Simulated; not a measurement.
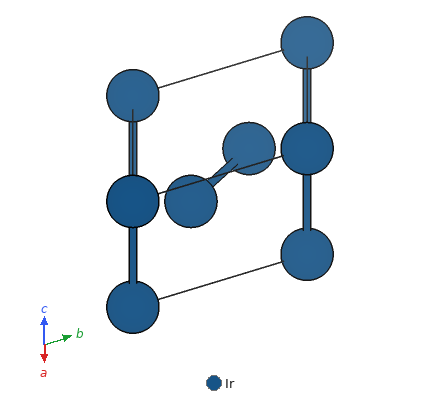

The structure, seen along [101]; the drawing may span several cells.

Given this structure, coordinates from a relaxation with the program, DFT, RPBE, plane waves (420 eV) with PAW, scalar-relativistic; the starting structure was generated, so it need not be a known form of this composition, written in its standard cell:

```yaml
crystal:
  lattice:
    - [4.39703, 0.00000, 0.00000]
    - [-2.19851, 3.80794, 0.00000]
    - [0.00000, 0.00000, 2.71694]
  atoms:
    - { symbol: Ir, position: [0.00000, 0.00000, 0.00000] }
    - { symbol: Ir, position: [0.33333, 0.66667, 0.50000] }
    - { symbol: Ir, position: [0.66667, 0.33333, 0.50000] }
```

### What does the kinematic electron diffraction pattern along [101] look like at 80 kV (B = 0.5 Å²)?

The spots form a centred rectangular net whose two shortest vectors correspond to d = 3.81 Å and 2.21 Å, 73.1° apart. They are 0 1 0 (itself too weak to see) and 1 0 -1. The pattern has symmetry 2mm. Reflections such as 0 1 0, 0 2 0, 2 -2 -2 are allowed by the space group alone, but for these atoms absent or too weak to see.

Strongest reflections with d > 0.80 Å, one of each family (|F|² from tabulated Gaussian fits of the electron scattering factors, times a small damping for the curvature of the Ewald sphere):

| hkl | d (Å) | I (strongest = 100) |
| --- | --- | --- |
| 1 0 -1 | 2.212 | 100 |
| 0 3 0 | 1.269 | 73 |
| 2 -1 -2 | 1.156 | 58 |
| 1 2 -1 | 1.272 | 33 |
| 2 2 -2 | 0.855 | 23 |
| 1 3 -1 | 0.984 | 16 |

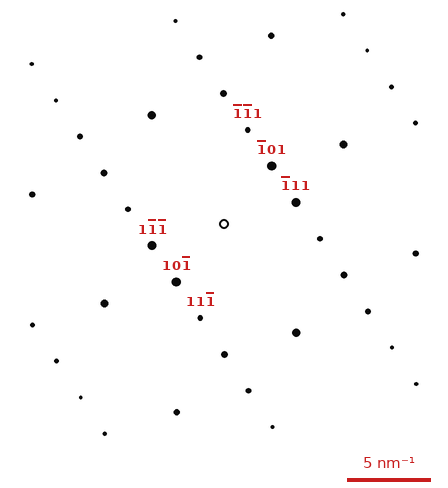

Calculated pattern, seen from the source side with [101] pointing towards the source.

Cost: the RPBE relaxation behind this (3 atoms in its input) took 28 s of wall time on 2 threads (processor not recorded). The program was a development build.
